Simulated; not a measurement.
## Geometry relaxation, with input and output: ScAlN2 (part 2 of 2)

ScAlN2 (C2/m, 8 atoms in the cell); DFT, r2SCAN, plane waves, PAW, no spin polarisation; cutoff 500 eV, 8×8×4 k-mesh, Fermi–Dirac smearing of 0.02 eV. The structure was built on a prototype by a generator; it need not be a known phase. The geometry comes from this level: PBE.

Geometry of the input (Å; fractional positions):
```
5.2597  -1.7432  -0.6895
5.2597  1.7432  -0.6895
-2.8799  0.0000  5.4967
Al 1.0250  1.0250  0.3630
Al 0.2875  0.2875  0.9495
N  0.7877  0.7877  0.1062
N  0.0337  0.0337  0.6811
Sc 0.5361  0.5361  0.8652
Sc 0.7764  0.7764  0.4473
N  0.2788  0.2788  0.6314
N  0.5248  0.5248  0.2063
```

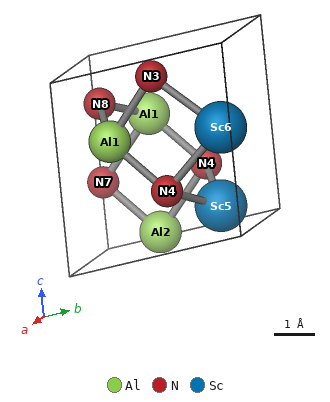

Fig. 1: The geometry at step 4 of the log (ball-and-stick view of the reduced cell, seen slightly off an axis; atoms are numbered from 1 in the order of the input).

```
basis re-selected at this cell: Δ(F+E_penalty+E_count) = +6.128e-4 eV, ΔP = -0.000 GPa vs the last step (what re-selecting the basis moved, of the pressure what is left beyond the Pulay correction that the steps carried, after the strain that the cell walked since its last selection, with what the two solves' SCF thresholds leave and, on support functions, any second-order correction that the steps lacked; it is no measure of the basis error at this ecutwfc). This SCF's stress stands 1.65e-2 GPa from its target on what of the cell is left free (relax.cell.stress_tol is 5.00e-2 GPa) and its largest allowed force component is 2.59e-3 eV/Å (relax.f_tol is 5.00e-3 eV/Å): within both
SCF converged after 5 iterations
Free energy (F): -6914.908059 eV
Harris-Foulkes:  -6914.908059 eV  (|F-HF|=5.46e-12)
Internal energy: -6914.908059 eV  (E = F + TS)
E sigma→0 (E₀):  -6914.908059 eV
Fermi energy:    10.651057 eV
--- Per-component energies (eV) ---
  E_band       = -258.938934
  E_kinetic    = 1114.249288
  E_local      = -2642.233131  (includes V_loc(G=0)·N_el)
  E_nonlocal   = 355.052865
  E_hartree    = 948.759397
  E_xc         = -523.256978
  E_vxc        = -699.446825  (∫ρ·V_xc dr)
  E_paw        = -3388.236187  (= ΣΔE_a)
  E_vpaw       = -325.758949  (= ΣTr[D̂ρ^β])
  E_aug_tail   = 0.000084  (compensation charges beyond the density's cutoff)
  E_vtau       = 41.679065  (kinetic-family band-sum trace: ∫τ·v_τ [+ j·A + Jᵃ·Aᵃ] dr)
  E_ewald      = -2778.527939
  E_core_change = -0.715458  (= ΣΔE_core)
  E_smearing   = -0.000000  (= −TS)
  E_closure    = -0.000000  (closes the sum)
  Σ components = -6914.908059   (vs F -6914.908059, Δ=0.00e0)
--- Forces (eV/Å), atoms counted from 1 ---
  atom   1  Al    -0.00222929     0.00000000    -0.00055960
  atom   2  Al     0.00216905    -0.00000000     0.00066397
  atom   3  N     -0.00041779     0.00000000    -0.00257901
  atom   4  N     -0.00077223    -0.00000000    -0.00163580
  atom   5  Sc     0.00212545     0.00000000     0.00003164
  atom   6  Sc    -0.00227143    -0.00000000    -0.00014705
  atom   7  N      0.00091131     0.00000000     0.00164122
  atom   8  N      0.00048298    -0.00000000     0.00258527
  max |Σ_I F_I| component: 1.94e-6 eV/Å
--- Stress (GPa, compression-positive) ---
        0.002258      -0.000000       0.003159
       -0.000000      -0.016536       0.000000
        0.003149       0.000000      -0.005557
  P = ⅓ Tr σ = -0.0066 GPa (-0.066 kbar)
--- Band table (eV; the first three rows and the last of 78) ---
  k-point 0: bands = ["-40.3715", "-40.2750", "-18.4321", "-18.1708", "-18.0910", "-18.0129", "-17.9862", "-17.7761", "-6.4247", "-4.3613", "-4.2137", "-4.0495", "3.6857", "4.2505", "4.9421", "6.1297", "6.4931", "7.0568", "7.3138", "7.5361", "7.5433", "7.6143", "7.7366", "9.6740", "12.5927", "13.3925", "13.4548", "13.5860", "14.3767", "14.7240", "15.4889", "15.9482"]
  k-point 1: bands = ["-40.3589", "-40.2879", "-18.3500", "-18.1395", "-18.1063", "-18.0480", "-17.9704", "-17.8632", "-6.2089", "-4.7650", "-4.1237", "-4.0508", "3.9585", "4.5330", "5.0451", "5.8723", "6.4173", "7.0851", "7.3353", "7.3564", "7.4597", "7.7053", "7.8245", "9.1470", "12.7765", "13.2862", "13.6185", "14.1490", "14.7158", "14.9372", "15.3428", "15.9492"]
  k-point 2: bands = ["-40.3375", "-40.3096", "-18.1705", "-18.1678", "-18.1187", "-18.0499", "-18.0213", "-17.9576", "-5.8269", "-5.2578", "-4.0990", "-4.0598", "4.2860", "4.8460", "5.3142", "5.7026", "5.9591", "6.9981", "7.0493", "7.3155", "7.6496", "7.8656", "8.0607", "8.5751", "12.8421", "13.1282", "13.8674", "14.7696", "14.9339", "15.1325", "15.4529", "15.6048"]
  k-point 77: bands = ["-40.3714", "-40.2751", "-18.4325", "-18.1828", "-18.0915", "-18.0095", "-17.9858", "-17.7758", "-5.8979", "-4.9114", "-4.6182", "-3.7478", "4.2311", "4.2653", "5.0263", "6.0698", "6.5871", "6.7344", "6.7699", "7.5792", "7.6699", "7.9742", "7.9769", "8.5226", "13.1505", "13.5212", "13.8789", "14.2586", "14.3671", "15.1792", "15.3762", "15.7265"]
--- Relaxed structure (5 steps of the walk, 5 accepted, 1 SCFs on fresh bases) ---
  F+E_penalty+E_count = -6914.90805896 eV   max|allowed force component| = 2.585e-3 eV/Å   (the final SCF, on the basis selected at the relaxed cell)
  cell:  # Å, volume = 92.3009 Å³
    - [5.234663699049696, -1.7332779897004496, -0.6892888847144405]
    - [5.234663699049696, 1.7332779897004496, -0.6892888847144405]
    - [-2.870207438559285, -3.4005305471990323e-18, 5.464439288810399]
  atoms:
    - { symbol: Al, position: [1.0251107587991668, 1.0251107587991668, 0.36308804686313195] }
    - { symbol: Al, position: [0.2873901653997565, 0.2873901653997565, 0.9494116318005523] }
    - { symbol: N, position: [0.7879542315194836, 0.7879542315194836, 0.10588737439810547] }
    - { symbol: N, position: [0.03411003098235765, 0.03411003098235765, 0.6810506420319797] }
    - { symbol: Sc, position: [0.5360040463887821, 0.5360040463887821, 0.8653755794137525] }
    - { symbol: Sc, position: [0.776498129857805, 0.776498129857805, 0.4471273567877651] }
    - { symbol: N, position: [0.2783875366600814, 0.2783875366600814, 0.6314477823365139] }
    - { symbol: N, position: [0.524545100492567, 0.524545100492567, 0.2066115863681975] }
```

### File rho_z.tsv
```
# z_ang	rho[e/angstrom^3]
# format = dft-planar-average/11
# lattice	5.234663699	-1.733277990	-0.689288885
# lattice	5.234663699	1.733277990	-0.689288885
# lattice	-2.870207439	-0.000000000	5.464439289
# sites	8
# site	13	9.690082140	-0.000000000	0.570877685
# site	13	0.283773405	-0.000000000	4.791812529
# site	7	7.945432095	-0.000000000	-0.507641058
# site	7	-1.597647537	-0.000000000	3.674536556
# site	21	3.127794423	-0.000000000	3.989869053
# site	21	6.846064880	-0.000000000	1.372837236
# site	7	1.102144143	-0.000000000	3.066729201
# site	7	4.898616280	-0.000000000	0.405890255
0.000000	3.411047e-1
0.128591	3.532055e-1
0.257182	3.872326e-1
0.385773	4.300911e-1
0.514364	4.723177e-1
0.642956	5.107277e-1
0.771547	5.430092e-1
0.900138	5.626566e-1
1.028729	5.626559e-1
1.157320	5.430074e-1
1.285911	5.107251e-1
1.414502	4.723144e-1
1.543093	4.300868e-1
1.671684	3.872269e-1
1.800275	3.531978e-1
1.928867	3.410945e-1
2.057458	3.593369e-1
2.186049	4.056020e-1
2.314640	4.675100e-1
2.443231	5.289906e-1
2.571822	5.777509e-1
2.700413	6.089581e-1
2.829004	6.231233e-1
2.957595	6.216312e-1
3.086186	6.062218e-1
3.214778	5.826319e-1
3.343369	5.614914e-1
3.471960	5.534326e-1
3.600551	5.628767e-1
3.729142	5.853583e-1
3.857733	6.100372e-1
3.986324	6.256659e-1
4.114915	6.256644e-1
4.243506	6.100323e-1
4.372097	5.853497e-1
4.500689	5.628645e-1
4.629280	5.534174e-1
4.757871	5.614750e-1
4.886462	5.826167e-1
5.015053	6.062097e-1
5.143644	6.216232e-1
5.272235	6.231195e-1
5.400826	6.089586e-1
5.529417	5.777558e-1
5.658009	5.289997e-1
5.786600	4.675224e-1
5.915191	4.056155e-1
6.043782	3.593494e-1
```

### File v_z.tsv
```
# z_ang	v_es[eV]	v_tot[eV]
# format = dft-planar-average/11
# xc	r2scan
# density_cutoff_ev	2000
# datasets	Al=:simpson_from_first_knot:soft:shift=0	N=:simpson_from_first_knot:soft:shift=0	Sc=:simpson_from_first_knot:soft:shift=0
# lattice	5.234663699	-1.733277990	-0.689288885
# lattice	5.234663699	1.733277990	-0.689288885
# lattice	-2.870207439	-0.000000000	5.464439289
# sites	8
# site	13	9.690082140	-0.000000000	0.570877685
# site	13	0.283773405	-0.000000000	4.791812529
# site	7	7.945432095	-0.000000000	-0.507641058
# site	7	-1.597647537	-0.000000000	3.674536556
# site	21	3.127794423	-0.000000000	3.989869053
# site	21	6.846064880	-0.000000000	1.372837236
# site	7	1.102144143	-0.000000000	3.066729201
# site	7	4.898616280	-0.000000000	0.405890255
0.000000	4.876406e0	-5.812570e0
0.128591	5.006692e0	-5.732490e0
0.257182	5.032449e0	-5.849168e0
0.385773	5.043173e0	-6.070823e0
0.514364	5.015682e0	-6.357228e0
0.642956	4.949118e0	-6.684848e0
0.771547	4.884202e0	-6.987950e0
0.900138	4.845267e0	-7.171916e0
1.028729	4.845279e0	-7.171900e0
1.157320	4.884239e0	-6.987902e0
1.285911	4.949176e0	-6.684768e0
1.414502	5.015761e0	-6.357122e0
1.543093	5.043272e0	-6.070696e0
1.671684	5.032565e0	-5.849009e0
1.800275	5.006825e0	-5.732284e0
1.928867	4.876554e0	-5.812339e0
2.057458	4.505325e0	-6.190061e0
2.186049	3.857305e0	-6.897209e0
2.314640	3.046773e0	-7.762310e0
2.443231	2.303643e0	-8.508130e0
2.571822	1.789351e0	-9.017183e0
2.700413	1.605754e0	-9.212999e0
2.829004	1.833897e0	-9.042287e0
2.957595	2.465166e0	-8.575325e0
3.086186	3.313132e0	-8.000890e0
3.214778	4.154485e0	-7.474772e0
3.343369	4.750274e0	-7.136232e0
3.471960	4.922224e0	-7.125645e0
3.600551	4.706818e0	-7.419892e0
3.729142	4.291535e0	-7.811512e0
3.857733	3.893370e0	-8.169713e0
3.986324	3.669524e0	-8.426184e0
4.114915	3.669559e0	-8.426145e0
4.243506	3.893466e0	-8.169590e0
4.372097	4.291679e0	-7.811310e0
4.500689	4.706997e0	-7.419639e0
4.629280	4.922419e0	-7.125372e0
4.757871	4.750461e0	-7.135967e0
4.886462	4.154643e0	-7.474546e0
5.015053	3.313249e0	-8.000722e0
5.143644	2.465230e0	-8.575225e0
5.272235	1.833908e0	-9.042255e0
5.400826	1.605715e0	-9.213032e0
5.529417	1.789267e0	-9.017276e0
5.658009	2.303523e0	-8.508273e0
5.786600	3.046632e0	-7.762499e0
5.915191	3.857152e0	-6.897430e0
6.043782	4.505169e0	-6.190294e0
```

### Trajectory as extended XYZ (Å, eV, eV/Å), 6 frames, from step=1 to step=6
```
8
Lattice="5.2597 -1.7432 -0.6895 5.2597 1.7432 -0.6895 -2.8799 0.0000 5.4967" Properties=species:S:1:pos:R:3:forces:R:3 step=1 energy=-6914.89171 pressure_GPa=-3.11
Al    9.7371    0.0000    0.5819   -0.0488   0.0000   0.0187
Al    0.2897    0.0000    4.8225    0.0482   0.0000  -0.0179
N     7.9799    0.0000   -0.5025    0.0717   0.0000  -0.0430
N    -1.6074    0.0000    3.6974    0.0660   0.0000  -0.0611
Sc    3.1482    0.0000    4.0163   -0.0035   0.0000  -0.0279
Sc    6.8787    0.0000    1.3883    0.0036   0.0000   0.0269
N     1.1148    0.0000    3.0861   -0.0658   0.0000   0.0610
N     4.9267    0.0000    0.4102   -0.0713   0.0000   0.0434
8
Lattice="5.2465 -1.7366 -0.6916 5.2465 1.7366 -0.6916 -2.8784 0.0000 5.4701" Properties=species:S:1:pos:R:3:forces:R:3 step=2 energy=-6914.90626 pressure_GPa=-0.91
Al    9.7107    0.0000    0.5680   -0.0075   0.0000   0.0138
Al    0.2834    0.0000    4.7959    0.0074   0.0000  -0.0134
N     7.9590    0.0000   -0.5096    0.0936   0.0000  -0.0270
N    -1.6061    0.0000    3.6799    0.0725   0.0000  -0.0592
Sc    3.1331    0.0000    3.9914    0.0113   0.0000   0.0061
Sc    6.8611    0.0000    1.3726   -0.0117   0.0000  -0.0065
N     1.1072    0.0000    3.0673   -0.0722   0.0000   0.0591
N     4.9135    0.0000    0.4034   -0.0935   0.0000   0.0272
8
Lattice="5.2248 -1.7328 -0.6851 5.2248 1.7328 -0.6851 -2.8602 0.0000 5.4668" Properties=species:S:1:pos:R:3:forces:R:3 step=3 energy=-6914.90809 pressure_GPa=0.21
Al    9.6742    0.0000    0.5800   -0.0099   0.0000   0.0000
Al    0.2870    0.0000    4.7968    0.0097   0.0000   0.0002
N     7.9314    0.0000   -0.5001   -0.0107   0.0000  -0.0117
N    -1.5914    0.0000    3.6761    0.0005   0.0000   0.0070
Sc    3.1264    0.0000    3.9965   -0.0131   0.0000  -0.0097
Sc    6.8348    0.0000    1.3802    0.0129   0.0000   0.0095
N     1.1029    0.0000    3.0709   -0.0003   0.0000  -0.0071
N     4.8900    0.0000    0.4100    0.0108   0.0000   0.0117
8
Lattice="5.2353 -1.7332 -0.6899 5.2353 1.7332 -0.6899 -2.8714 0.0000 5.4632" Properties=species:S:1:pos:R:3:forces:R:3 step=4 energy=-6914.90866 pressure_GPa=0.04
Al    9.6911    0.0000    0.5692   -0.0022   0.0000   0.0002
Al    0.2829    0.0000    4.7902    0.0021   0.0000   0.0000
N     7.9466    0.0000   -0.5087   -0.0050   0.0000  -0.0031
N    -1.5983    0.0000    3.6737   -0.0023   0.0000   0.0014
Sc    3.1274    0.0000    3.9883    0.0026   0.0000  -0.0036
Sc    6.8466    0.0000    1.3711   -0.0028   0.0000   0.0034
N     1.1016    0.0000    3.0656    0.0025   0.0000  -0.0014
N     4.8988    0.0000    0.4050    0.0051   0.0000   0.0031
8
Lattice="5.2347 -1.7333 -0.6893 5.2347 1.7333 -0.6893 -2.8702 0.0000 5.4644" Properties=species:S:1:pos:R:3:forces:R:3 step=5 energy=-6914.90867 pressure_GPa=-0.01
Al    9.6901    0.0000    0.5709   -0.0022   0.0000  -0.0005
Al    0.2838    0.0000    4.7918    0.0022   0.0000   0.0006
N     7.9454    0.0000   -0.5076   -0.0004   0.0000  -0.0026
N    -1.5976    0.0000    3.6745   -0.0008   0.0000  -0.0017
Sc    3.1278    0.0000    3.9899    0.0021   0.0000   0.0000
Sc    6.8461    0.0000    1.3728   -0.0023   0.0000  -0.0001
N     1.1021    0.0000    3.0667    0.0009   0.0000   0.0017
N     4.8986    0.0000    0.4059    0.0005   0.0000   0.0026
8
Lattice="5.2347 -1.7333 -0.6893 5.2347 1.7333 -0.6893 -2.8702 0.0000 5.4644" Properties=species:S:1:pos:R:3:forces:R:3 step=6 energy=-6914.90806 pressure_GPa=-0.01
Al    9.6901    0.0000    0.5709   -0.0022   0.0000  -0.0006
Al    0.2838    0.0000    4.7918    0.0022   0.0000   0.0007
N     7.9454    0.0000   -0.5076   -0.0004   0.0000  -0.0026
N    -1.5976    0.0000    3.6745   -0.0008   0.0000  -0.0016
Sc    3.1278    0.0000    3.9899    0.0021   0.0000   0.0000
Sc    6.8461    0.0000    1.3728   -0.0023   0.0000  -0.0001
N     1.1021    0.0000    3.0667    0.0009   0.0000   0.0016
N     4.8986    0.0000    0.4059    0.0005   0.0000   0.0026
```

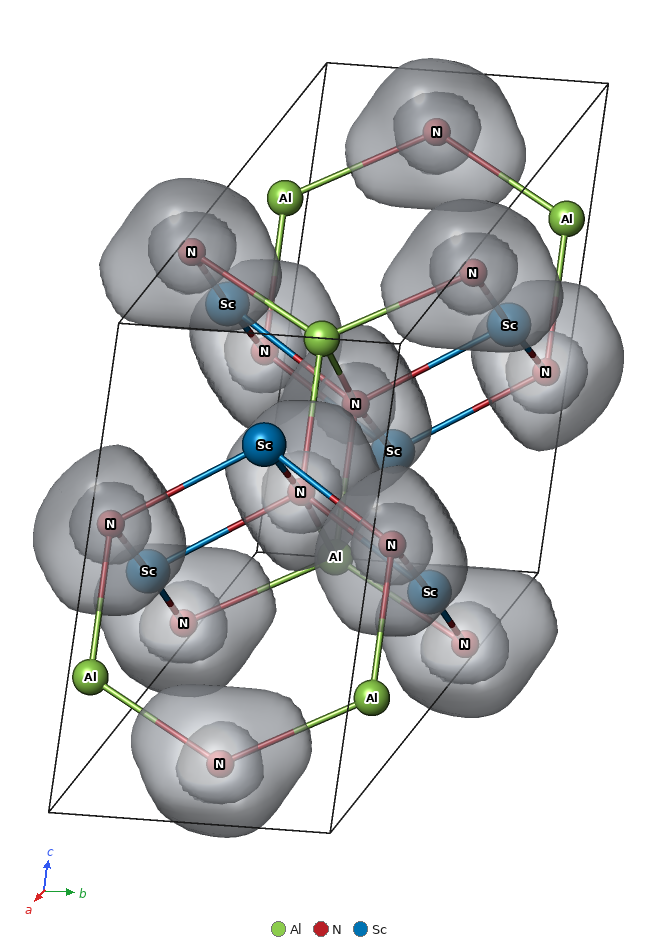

Fig. 2: Isosurface of the ELF at 0.75 (grey), seen slightly off an axis. Only the valence region is drawn (cores and ρ < 0.01 e/Å³ removed). Sticks mark near contacts. The outline is the cell set on symmetry axes. Along the contacts the grid gives the following. Al–N (1.91 Å): the ELF is about 0.85 at the midpoint. Sc–N (2.07 Å): the ELF is about 0.20 at the midpoint. The fields are those of the smooth PAW valence density.

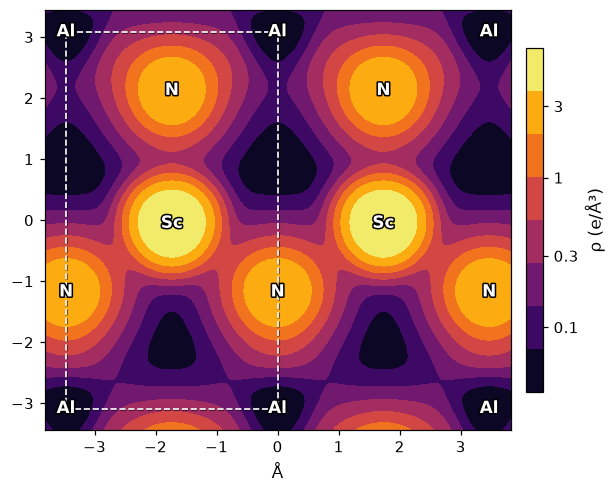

Fig. 3: Valence electron density on the (100) plane of the conventional cell. The section cuts through Al, N and Sc sites. Al–N (1.91 Å): ρ at the midpoint is about 0.64 e/Å³. Sc–N (2.07 Å): ρ at the midpoint is about 0.6 e/Å³. Al–N (1.98 Å): the density is about 0.57 e/Å³ at the midpoint. Sc–N (2.18 Å): the density is about 0.47 e/Å³ at the midpoint. Away from the nuclei the density in this plane falls to 0.04 e/Å³ at its lowest.

Timing: the r2SCAN relaxation behind this (8 atoms in its input) took 63 s of wall time on 4 threads of Arm Neoverse V2, with a peak memory of 0.88 GiB. Command: `dft run input.yaml --threads 4 --pin off --max-ram 6451MiB --backend cpu --events-out ev --progress --plain --runs-dir out`. The host was shared, and the program was a development build.
